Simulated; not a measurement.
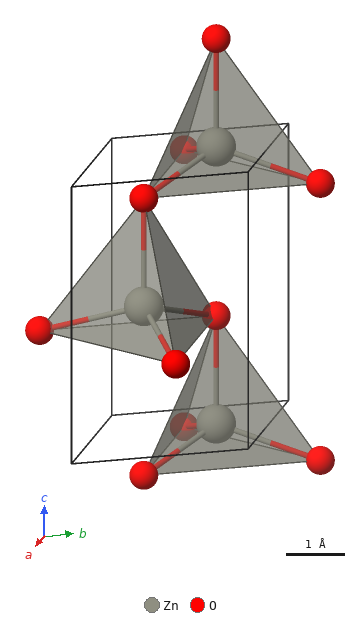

Fig. 1: The structure as given in the input (polyhedral view of the cell of the calculation, seen slightly off an axis; polyhedra are completed across the faces of the cell).

**Run report: ZnO, band-structure calculation (part 1 of 2)**

The run: band-structure calculation of ZnO (P6₃mc, 4 atoms in the cell). Method and program: DFT, HSE06, plane waves, PAW, no spin polarisation (unnamed code).

The structure was built on a prototype by a generator. The geometry comes from this level: r2SCAN (a point of a series of strains). It belongs to a series of runs on one base structure; here: uniaxial_z strain -3.5%.

The program's output
```
Warning: output.stress: scf.convergence.dr2_threshold = 1e-7 eV (the SCF's general default) is looser than the 4e-10 eV advised for a printed stress (1e-10 eV for each atom of the cell: 4). What an SCF threshold leaves in a stress goes as its square root, and in the free energy as the threshold itself, and one threshold admits the most on a small cell: of the crystals measured, under no hybrid functional and no lock of the moments, on runs that ended without the residual-converged pass, on stresses that held no estimate of that error, the worst erred by over 100 MPa in a component at 1e-7 eV an atom and by under 5 at 1e-10. Set scf.convergence.dr2_threshold to 4e-10 eV or tighter. The threshold is an SCF's pass mark: one that does not reach it within its budget of iterations ends unconverged, or closes short of it on a stop that the run arms, and scf.convergence.dr2_threshold's page says what that costs each kind of run
Warning: output.stress: scf.exx.energy_threshold = 1e-6 eV is looser than the 4e-8 eV advised for a stress under a hybrid functional (1e-8 eV for each atom of the cell: 4). Every SCF of the exchange loop can meet its threshold on dr2 while the loop round them stops early: no threshold on dr2 bounds what that leaves in the stress. Set scf.exx.energy_threshold to 4e-8 eV or tighter. The threshold is the loop's pass mark: a loop that does not reach it within its budget of cycles ends unconverged, and scf.exx.energy_threshold's page has the law
scf.n_extra_bands = 5 over 18 filled bands (N_el = 36.0): the run solves 23 bands
Engine: dft, x86_64-unknown-linux-gnu
Pseudopotentials: kind: paw
Pseudopotential: Zn, paw, valence charge 12, recommended cutoff 420 eV (normal), Zn.paw
Pseudopotential: O, paw, valence charge 6, recommended cutoff 420 eV (normal), O.paw
Functional definition: HSE06
  parameter a = 0.25
  parameter omega = 0.11/bohr
  exchange = pbe_x - a*pbe_x_sr(omega) + a*exact_x_sr(omega)
  correlation = pbe_c
davidson cushion auto → on  (no smearing: the cushion is to keep the highest requested band from converging to the state above it; pin scf.eigensolver.cushion to override)
Crystal: 4 atoms, lattice volume = 45.594 Å³
Basis set: ecut = 420 eV, 905 PW (Γ), exchange–correlation on 48×48×72 points (8 copies of the dense FFT grid, shifted against one another)
Bands: 23, of which v1, the nominal top of the filled ones, is band 18 counted from 1 (17 counted from 0)
Symmetry: 12 space group operations
Space group: P63mc (ITA 186), of the structure as read, at distance tolerance 3.6e-5 Å
k-points: 21 of 144 (time reversal used)
Non-local potential: Zn, projectors of the file, l = 0: 2, l = 1: 2, l = 2: 3, l = 3: 1
Non-local potential: O, projectors of the file, l = 0: 2, l = 1: 2, l = 2: 1
PAW form: soft (Blöchl's): semilocal exchange-correlation on the pseudo side does not see the compensation charge
PAW frozen core: Zn, regenerated for the run's functional, and the local potential with it (the file was generated under x = pbe(κ = 0.804, μ = 0.2195149727645171), c = pbe(β = 0.06672455060314922))
PAW frozen core: O, regenerated for the run's functional, and the local potential with it (the file was generated under x = pbe(κ = 0.804, μ = 0.2195149727645171), c = pbe(β = 0.06672455060314922))
PAW one-centre angular grid: Zn, 590 points (default); XC on 64 Gauss nodes
PAW one-centre angular grid: O, 110 points (default); XC on 96 Gauss nodes
Initial density: superposition of atomic densities (neutral atoms: chi_scale 0, normalization atom), corrected by the library's trained network
Initial wavefunctions: pseudopotential atomic-orbital guess
Functional: x = pbe(κ = 0.804, μ = 0.2195149727645171), c = pbe(β = 0.06672455060314922), warm-up for x = pbe(κ = 0.804, μ = 0.2195149727645171) + 0.25 (exact − pbe) at short range (hse, ω = 0.20786987370883472 Å⁻¹), c = pbe(β = 0.06672455060314922); HSE06 as pw.x's `hse` composes it (authors' and Libxc's form: `xc: wpbeh`)
SCF iter   1: F=—  HF=-7773.563523 eV  |F-HF|=—  |Δ(HF+E_count)|=         —  Δρ=2.54e-3  dr2=1.54e-3  ethr=1.77e-3  ⟨swp⟩=8.7  Hψ=2425  notcnv=0
preconditioner: auto → none  [insulator: Δε(μ)=0.923 eV  Ē_g=13.776 eV  n_scr=22 (ndim 8)  ℏωp=33.0 eV  f_vac=0.033]
SCF iter   2: F=—  HF=-7773.563727 eV  |F-HF|=—  |Δ(HF+E_count)|=   2.04e-4  Δρ=1.43e-3  dr2=4.96e-4  ethr=4.28e-6  ⟨swp⟩=4.2  Hψ=1936  notcnv=0  defer=2
iter 3 solved again at ethr=4.46e-8 eV; its pass at ethr=1.38e-6 eV (dr2=1.60e-5 eV) is discarded
SCF iter   3: F=-7773.563560 eV  HF=-7773.563495 eV  |F-HF|=6.50e-5  |Δ(HF+E_count)|=   2.32e-4  Δρ=3.18e-4  dr2=1.62e-5  ethr=4.46e-8  ⟨swp⟩=2.2  Hψ=2577  notcnv=0
SCF 1 stopped early in 3 iterations: F = -7773.563560 eV  dr2 = 1.62e-5
  greatest PAW one-centre occupation: 0.987 electrons in one spin orbital (limit 2), on the Zn atom at site 0 (counted from 0), in its partial waves of l = 2
Initial density: handed on by an earlier stage of this run
Initial wavefunctions: those handed on with the density
Functional: x = pbe(κ = 0.804, μ = 0.2195149727645171) + 0.25 (exact − pbe) at short range (hse, ω = 0.20786987370883472 Å⁻¹), c = pbe(β = 0.06672455060314922); HSE06 as pw.x's `hse` composes it (authors' and Libxc's form: `xc: wpbeh`)
Exchange kernel: α = 0.2500, screened, ω = 0.2079 Å⁻¹, Wigner–Seitz truncation, v(0) = 1044.3628 eV·Å³, q-mesh 6×6×4, nearest image of the exchange supercell L = 19.41 Å, pair-density grid 15×15×24, without the augmentation charges, whose exchange is taken in its separable form by FFT convolution over the k-point mesh (sized by the pseudopotential files, 20×20×36 at the most), smooth part of the exact exchange by density-matrix convolution
Frozen-core exchange: fock
SCF iter   1: F=—  HF=-7773.399727 eV  |F-HF|=—  |Δ(HF+E_count)|=         —  Δρ=2.70e-2  dr2=1.80e-1  ethr=4.49e-7  ⟨swp⟩=7.3  Hψ=2784  notcnv=0
preconditioner: auto → none  [insulator: Δε(μ)=2.726 eV  Ē_g=16.805 eV  n_scr=22 (ndim 8)  ℏωp=33.0 eV  f_vac=0.035]
SCF iter   2: F=—  HF=-7773.343192 eV  |F-HF|=—  |Δ(HF+E_count)|=   5.65e-2  Δρ=4.35e-3  dr2=7.25e-3  ethr=4.49e-7  ⟨swp⟩=5.0  Hψ=2391  notcnv=0
SCF iter   3: F=—  HF=-7773.358399 eV  |F-HF|=—  |Δ(HF+E_count)|=   1.52e-2  Δρ=5.94e-3  dr2=7.99e-3  ethr=4.49e-7  ⟨swp⟩=4.8  Hψ=2066  notcnv=0
SCF iter   4: F=—  HF=-7773.357195 eV  |F-HF|=—  |Δ(HF+E_count)|=   1.20e-3  Δρ=2.29e-3  dr2=1.03e-3  ethr=4.49e-7  ⟨swp⟩=4.0  Hψ=1823  notcnv=0
SCF iter   5: F=—  HF=-7773.358495 eV  |F-HF|=—  |Δ(HF+E_count)|=   1.30e-3  Δρ=1.18e-3  dr2=3.96e-4  ethr=4.49e-7  ⟨swp⟩=4.0  Hψ=1735  notcnv=0
SCF iter   6: F=—  HF=-7773.358364 eV  |F-HF|=—  |Δ(HF+E_count)|=   1.31e-4  Δρ=4.90e-4  dr2=1.04e-4  ethr=4.49e-7  ⟨swp⟩=3.1  Hψ=1557  notcnv=0
SCF iter   7: F=-7773.358333 eV  HF=-7773.358334 eV  |F-HF|=1.00e-6  |Δ(HF+E_count)|=   3.00e-5  Δρ=3.98e-5  dr2=1.72e-6  ethr=2.63e-7  ⟨swp⟩=3.0  Hψ=1209  notcnv=0
SCF 2 stopped early in 7 iterations: F = -7773.358333 eV  dr2 = 1.72e-6
  Residual-converged pass: ⟨swp⟩=4.0  Hψ=1612  notcnv=0  max |occ|·‖R‖ = 5.8e-6 eV (tolerance 6.7e-6 eV)  dr2=1.66e-6  dr2_onsite=4.49e-8  max |Δocc| = 0.0e0
  greatest PAW one-centre occupation: 0.989 electrons in one spin orbital (limit 2), on the Zn atom at site 1 (counted from 0), in its partial waves of l = 2
hybrid outer 1: dexx = +2.358e-2 eV, tail = 9.24e-5 eV
Exchange kernel: α = 0.2500, screened, ω = 0.2079 Å⁻¹, Wigner–Seitz truncation, v(0) = 1044.3628 eV·Å³, q-mesh 6×6×4, nearest image of the exchange supercell L = 19.41 Å, pair-density grid 15×15×24, without the augmentation charges, whose exchange is taken in its separable form by FFT convolution over the k-point mesh (sized by the pseudopotential files, 20×20×36 at the most), smooth part of the exact exchange by density-matrix convolution
Frozen-core exchange: fock
SCF iter   1: F=—  HF=-7773.357067 eV  |F-HF|=—  |Δ(HF+E_count)|=         —  Δρ=1.43e-4  dr2=6.81e-6  ethr=1.28e-6  ⟨swp⟩=3.0  Hψ=1143  notcnv=0
preconditioner: auto → none  [insulator: Δε(μ)=2.649 eV  Ē_g=16.554 eV  n_scr=22 (ndim 8)  ℏωp=33.0 eV  f_vac=0.047]
SCF iter   2: F=—  HF=-7773.357068 eV  |F-HF|=—  |Δ(HF+E_count)|=   1.02e-6  Δρ=1.84e-5  dr2=3.29e-7  ethr=1.44e-8  ⟨swp⟩=4.0  Hψ=1709  notcnv=0
SCF iter   3: F=—  HF=-7773.357070 eV  |F-HF|=—  |Δ(HF+E_count)|=   1.58e-6  Δρ=2.01e-5  dr2=1.15e-7  ethr=2.13e-10  ⟨swp⟩=4.6  Hψ=1978  notcnv=0
SCF iter   4: F=—  HF=-7773.357070 eV  |F-HF|=—  |Δ(HF+E_count)|=   3.09e-8  Δρ=2.11e-6  dr2=5.47e-9  ethr=2.13e-10  ⟨swp⟩=3.0  Hψ=1382  notcnv=0
SCF iter   5: F=-7773.357070 eV  HF=-7773.357070 eV  |F-HF|=4.26e-9  |Δ(HF+E_count)|=   3.06e-8  Δρ=3.88e-6  dr2=4.68e-9  ethr=2.89e-12  ⟨swp⟩=4.9  Hψ=1921  notcnv=0  defer=1
SCF 3 converged in 5 iterations: F = -7773.357070 eV  dr2 = 4.68e-9
  Residual-converged pass: ⟨swp⟩=2.1  Hψ=957  notcnv=0  max |occ|·‖R‖ = 6.2e-7 eV (tolerance 6.3e-7 eV)  dr2=4.68e-9  dr2_onsite=9.93e-10  max |Δocc| = 0.0e0
```

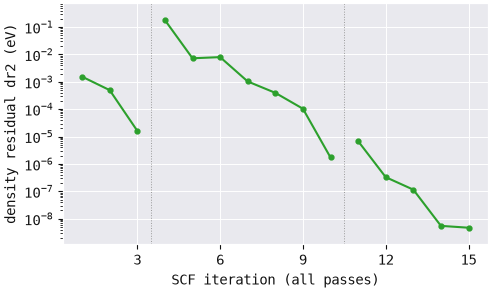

Fig. 2: Convergence of the self-consistent field: density residual dr2 against the SCF iteration. The run starts with a semilocal functional; after that each stretch between dotted lines is one SCF of the hybrid functional between two exact rebuilds of the exchange operator by the outer loop. Early passes are stopped at a loose threshold. The passes take 3, 7 and 5 iterations.

```
hybrid outer 2: dexx = +1.526e-6 eV, tail = 3.94e-8 eV, Δε = 5.21e-3 eV (about 1.36e-4 eV left of the loop's levels), ΔF = 1.77e-3 eV/Å (tail 5.56e-4)
NSCF: frozen V_eff on 6 k-points
hybrid SCF converged: 2 outer / 12 inner (+3 warm-up), last move |dexx| = 1.53e-6 eV, tail = 3.94e-8 eV
Stability not checked: this state was not tested for a lower state beside it, because the functional holds exact exchange (a hybrid, or Hartree-Fock), whose exchange loop this test does not read (fock_operator; see scf.lower_state_search)
Free energy (F): -7773.357070 eV
Frozen-core exchange: fock
Harris-Foulkes:  -7773.357070 eV  (|F-HF|=4.26e-9)
Internal energy: -7773.357070 eV  (E = F + TS)
E sigma→0 (E₀):  -7773.357070 eV
Fermi energy:    6.552919 eV
--- Per-component energies (eV) ---
  E_band       = 10.158880
  E_kinetic    = 615.596300
  E_local      = -3959.453591  (includes V_loc(G=0)·N_el)
  E_nonlocal   = 1341.979424
  E_hartree    = 1640.736002
  E_xc         = -334.721385
  E_vxc        = -231.631406  (∫ρ·V_xc dr)
  E_exx        = -123.002328  (= α·E_x^exact, valence–valence)
  E_paw        = -3950.524804  (= ΣΔE_a)
  E_vpaw       = -791.806985  (= ΣTr[D̂ρ^β])
  E_aug_tail   = 0.004225  (compensation charges beyond the density's cutoff)
  E_ewald      = -3005.198926
  E_core_change = 1.228014  (= ΣΔE_core)
  E_smearing   = -0.000000  (= −TS)
  E_closure    = 0.000000  (closes the sum)
  Σ components = -7773.357070   (vs F -7773.357070, Δ=0.00e0)
--- Forces (eV/Å), atoms counted from 1 ---
  atom   1  Zn    -0.00000000     0.00000000    -0.00101291
  atom   2  Zn     0.00000000    -0.00000000    -0.00101291
  atom   3  O      0.00000000    -0.00000000     0.00093489
  atom   4  O     -0.00000000     0.00000000     0.00093489
  max |Σ_I F_I| component: 1.56e-4 eV/Å
--- Stress (GPa, compression-positive) ---
        6.223517      -0.000000      -0.000000
       -0.000000       6.223517      -0.000000
       -0.000000      -0.000000       9.189057
  P = ⅓ Tr σ = 7.2120 GPa (72.120 kbar)
--- Band table (eV; the first three rows and the last of 21) ---
  k-point 0: bands = ["-13.2278", "-12.3571", "-0.3090", "-0.3090", "-0.1346", "-0.1249", "-0.1249", "0.5321", "0.8510", "0.8510", "1.0888", "1.0888", "1.5451", "5.6454", "5.6454", "6.4543", "6.5529", "6.5529", "9.2030", "13.8640", "17.3582", "21.5339", "21.5339"]
  k-point 1: bands = ["-13.1053", "-12.4893", "-0.2985", "-0.2985", "-0.2176", "-0.1692", "-0.1692", "0.0049", "0.9003", "0.9003", "1.0695", "1.0695", "2.5634", "5.5809", "5.7821", "5.7821", "6.4244", "6.4244", "10.2709", "13.3827", "17.7555", "21.5274", "21.5274"]
  k-point 2: bands = ["-12.8022", "-12.8022", "-0.2840", "-0.2840", "-0.2502", "-0.2502", "-0.2502", "-0.2502", "0.9994", "0.9994", "0.9994", "0.9994", "4.1074", "4.1074", "6.1073", "6.1073", "6.1073", "6.1073", "12.0234", "12.0234", "19.1906", "19.1906", "21.8043"]
  k-point 20: bands = ["-12.2586", "-12.2586", "-0.1450", "-0.1450", "0.0852", "0.0852", "0.5367", "0.5367", "0.8685", "0.8685", "1.4358", "1.4358", "2.2683", "2.2683", "3.3931", "3.3931", "5.3506", "5.3506", "16.6182", "16.6182", "16.8872", "16.8872", "17.9736"]
```

File bands.tsv
```
# k_distance	band_0	band_1	band_2	band_3	band_4	band_5	band_6	band_7	band_8	band_9	band_10	band_11	band_12	band_13	band_14	band_15	band_16	band_17	band_18	band_19	band_20	band_21	band_22
# fermi_ev = 6.552919
# lock_threshold_ev = 1e-6
# [0, 0, 0] at k_distance = 0.000000
# [0.5, 0, 0] at k_distance = 1.121242
# [0.3333333333, 0.3333333333, 0] at k_distance = 1.768591
# [0, 0, 0.5] at k_distance = 3.206086
# [0.5, 0, 0.5] at k_distance = 4.327328
# [0.3333333333, 0.3333333333, 0.5] at k_distance = 4.974677
# levels_relative_to = fermi_ev
# free_energy_ev = -7773.357070
# largest_residual_norms_ev = 4.534e-4 4.535e-4 1.704e-3 1.713e-3 2.094e-3 1.394e-3 1.678e-3 1.604e-3 2.150e-3 2.083e-3 1.472e-3 1.371e-3 1.615e-3 1.327e-3 9.440e-4 1.843e-3 1.326e-3 1.310e-3 1.210e-3 1.159e-3 1.891e-3 1.047e-3 1.232e-3
```

Cost: the HSE06 single point behind this (4 atoms in its input) took 18 s of wall time on 4 threads of AMD EPYC 9R45 (Zen 5). The command was `dft run input.yaml --threads 4 --pin off --max-ram 3686MiB --backend cpu --events-out ev --progress --plain --runs-dir out`. The host was shared, and the unnamed code was a development build.
